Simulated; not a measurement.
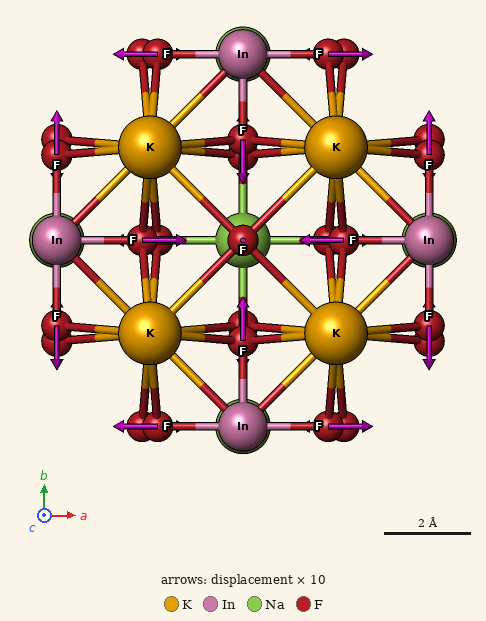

This is a relaxation of solid K$_{2}$NaInF$_{6}$ (a generated structure, set up in Fm-3m). The starting structure is drawn; purple arrows show the displacements (the part carried along by the change of the cell is left out), magnified 10 times.

Style: ball-and-stick. Shown: the atoms within 5.8 Å of the atom that moves most (axes of the conventional cell (4 times the calculation's cell)), along the c axis. Lengths and directions refer to the drawn axes.

The start is a swapped structure.

These are results of DFT, PAW plane waves, PBEsol, not measurements.

Input
```yaml
crystal:
  lattice:
    - [0.0, 4.373682, 4.373682]
    - [4.373682, 0.0, 4.373682]
    - [4.373682, 4.373682, 0.0]
  atoms:
    - { symbol: K, position: [0.25, 0.25, 0.25] }
    - { symbol: K, position: [0.75, 0.75, 0.75] }
    - { symbol: In, position: [0.0, 0.0, 0.0] }
    - { symbol: Na, position: [0.5, 0.5, 0.5] }
    - { symbol: F, position: [0.771, 0.229, 0.229] }
    - { symbol: F, position: [0.229, 0.771, 0.229] }
    - { symbol: F, position: [0.229, 0.771, 0.771] }
    - { symbol: F, position: [0.771, 0.229, 0.771] }
    - { symbol: F, position: [0.229, 0.229, 0.771] }
    - { symbol: F, position: [0.771, 0.771, 0.229] }
  symmetry: { tolerance: 0.0003 }
kpoints:
  mp_grid: { grid: [6, 6, 6], shift: [0, 0, 0] }
magnetization:
  spin_polarized: false
scf:
  occupations: { method: gaussian, width: 0.0735 }
  lower_state_search: "off"
hamiltonian:
  pseudopotentials: { kind: paw }
  xc: pbesol
basis:
  ecutwfc: 420
  fft_grid_basis: typed
relax:
  max_steps: 80
  cell: { p_target: 0.0 }
output:
  forces: true
  stress: true
  eigenvalues: true
  bader: true
  populations: true
  elf: true
  write_potential: true
  volumetric_format: npy
  dos:
    e_range: [-12, 8]
    de: 0.05
    projected: { site_lists: { F: [F], In: [In], K: [K], Na: [Na] } }
checkpoint:
  read: saved_state
```

Run as
```bash
dft run input.yaml --threads 2 --pin off --max-ram 2560MiB --backend cpu --events-out ev --progress --plain --runs-dir out
```

Question: Describe the change and its energy.

Answer: The largest moves relative to the cell, 0.11 Å, are those of F5, F6, F7, F8, F9 and F10. F9 goes along +c. K and Na and In stay in place. Cell: a = b = c 8.747 → 8.582 Å (−1.9 %). Volume −5.6 %. Some distances before and after: Na4–F10 2.371 → 2.219 Å, In3–F10 2.003 → 2.072 Å, K1–F10 3.098 → 3.035 Å. Bond angles that change, for instance: K1–F8–K1 173.2° → 177.2°, K1–F8–In3 93.4° → 91.4°, K1–F8–Na4 86.6° → 88.6°. The space group stays Fm-3m (No. 225). Over 3 accepted moves (5 points after the start) the energy falls by 44.5 meV per atom. Largest force component: 1.6 eV/Å at the start, 0.0077 eV/Å at the end. Pressure: 2.64 GPa at the start and −0.04 GPa at the end. The SCF was repeated twice at an unchanged geometry on a basis and grid sized afresh for the cell, which shifted the energy by 1.9 meV per atom at most. The run took 49 s on 2 threads of Intel(R) Xeon(R) Platinum 8488C (Sapphire Rapids), on a shared host, peak memory 0.6 GiB.
